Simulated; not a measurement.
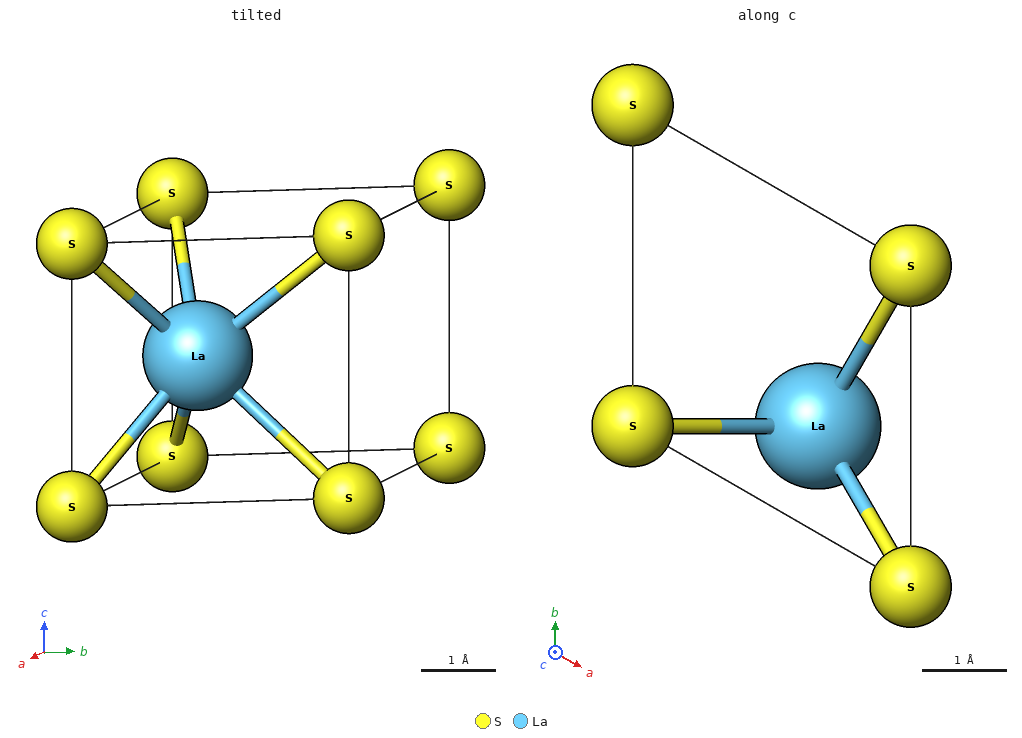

The structure above is drawn in ball-and-stick style and viewed slightly off an axis and along the c axis. Lines trace the edges of the conventional unit cell. Cell: a = 3.83 Å, b = 3.83 Å, c = 3.66 Å, α = 90.00°, β = 90.00°, γ = 120.00°.

The model is a generated cell, made by putting these elements into a known structure type (the compound may or may not exist in this form); its atoms and cell weren't optimised. The program was used for an electronic-structure calculation on it.

> Notes on the structure:

Composition: LaS. The lattice is primitive hexagonal and the space group P-6m2 (No. 187). The structure type is tungsten carbide (WC) type. In the cell are 1 La, 1 S, which makes 1 formula unit. S is linked to six La in a trigonal prismatic arrangement at about 2.9 Å. The neighbours of La are six S in a trigonal prismatic arrangement at about 2.9 Å. The bonds build a three-dimensional framework.

Computational set-up: DFT, PAW plane waves, PBE, spin-orbit, cutoff 420 eV, a 10×10×9 sampling of the Brillouin zone, Gaussian smearing of 0.037 eV, no moments seeded, so the run stays non-magnetic, spinor wavefunctions.

> How large a gap does the method give, if there is one?

No gap: in this calculation bands cross the Fermi level.

> Predict the Bader charges.

La +1.33 e; S -1.33 e.

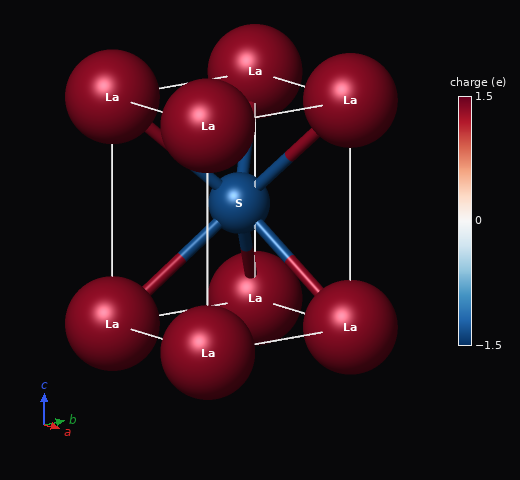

The atoms coloured by those charges. The run's cell of 2 atoms is drawn, so axes and origin can differ from the first picture.

> Do the forces and the stress vanish for this geometry?

No. All forces vanish to within 0.01 eV/Å. The pressure is 9.7 GPa, so the cell would expand.

The run behind this (2 atoms in its input) took 25 s (wall time) on 2 threads (processor not recorded). The program was a development build.
